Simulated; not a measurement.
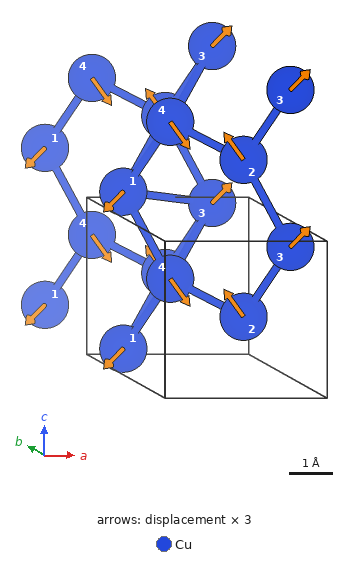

This is a relaxation of a crystal of Cu (built on the alpha-gallium_64 type) (coarse preliminary run). The starting structure is drawn; orange arrows show the displacements (the part carried along by the change of the cell is left out), 3 times their true length.

Style: ball-and-stick. Shown: the cell of the calculation, repeated 1 × 2 × 2 with one cell outlined, from a free direction.

Case: alpha-gallium type (Cmce, No. 64).

All numbers below come from DFT PBE, scalar-relativistic, plane waves, PAW.

Input
```yaml
crystal:
  lattice:
    - [1.9225321094, -3.2583353959, 0.0]
    - [1.9225321094, 3.2583353959, 0.0]
    - [0.0, 0.0, 3.8501788098]
  atoms:
    - { symbol: Cu, position: [0.1525, 0.8475, 0.0785] }
    - { symbol: Cu, position: [0.6525, 0.3475, 0.4215] }
    - { symbol: Cu, position: [0.8475, 0.1525, 0.9215] }
    - { symbol: Cu, position: [0.3475, 0.6525, 0.5785] }
basis:
  ecutwfc: 420
kpoints:
  mp_grid: { grid: [6, 6, 4] }
hamiltonian:
  xc: pbe
scf:
  occupations: { method: gaussian, width: 0.1 }
  lower_state_search: "off"
output:
  forces: true
  stress: true
  eigenvalues: true
relax:
  adjacent_minimum: "off"
  f_tol: 0.04
  max_steps: 70
  cell: { stress_tol: 0.4 }
```

### What happened in the run?

After 20 accepted moves (26 points after the start) the energy has fallen by 550 meV per atom. Largest force component: 1.3 eV/Å at the start, 0.0012 eV/Å at the end. Pressure: 31.33 GPa at the start and −0.09 GPa at the end. The line search rejected the trial steps at points 7, 16, 24 of the run, counted from 0. The SCF was repeated 3 times at an unchanged geometry on a basis and grid sized afresh for the cell, which shifted the energy by 55.0 meV per atom at most. The largest moves relative to the cell, 0.27 Å, are those of Cu1, Cu2, Cu3 and Cu4. Cu4 goes roughly along [1 −1 −3]. The drawn cell changes as follows: a = b 3.783 → 5.058 Å (+33.7 %), c 3.850 → 2.558 Å (−33.6 %), γ 118.9° → 129.5°; the volume changes by +4.7 %. Among the contacts that change: Cu1–Cu1 3.850 → 2.558 Å, Cu1–Cu2 3.177 → 2.509 Å, Cu1–Cu3 2.383 → 3.048 Å, Cu1–Cu3 (another image) 2.077 → 2.423 Å. New near contacts form: Cu1–Cu2 (3.18 → 2.51 Å), Cu3–Cu4 (3.18 → 2.51 Å). Among the angles between lasting bonds that change: Cu4–Cu1–Cu4 113.1° → 61.5°, Cu3–Cu1–Cu4 106.5° → 149.3°, Cu2–Cu1–Cu4 61.8° → 74.9°. The space group (tolerance 0.01 Å) goes from Cmce (No. 64) to Fmmm (No. 69). The run took about 2.6 core-minutes on a shared host.

Limits of the set-up: the k-point mesh may be coarse for a cell with partly filled bands.
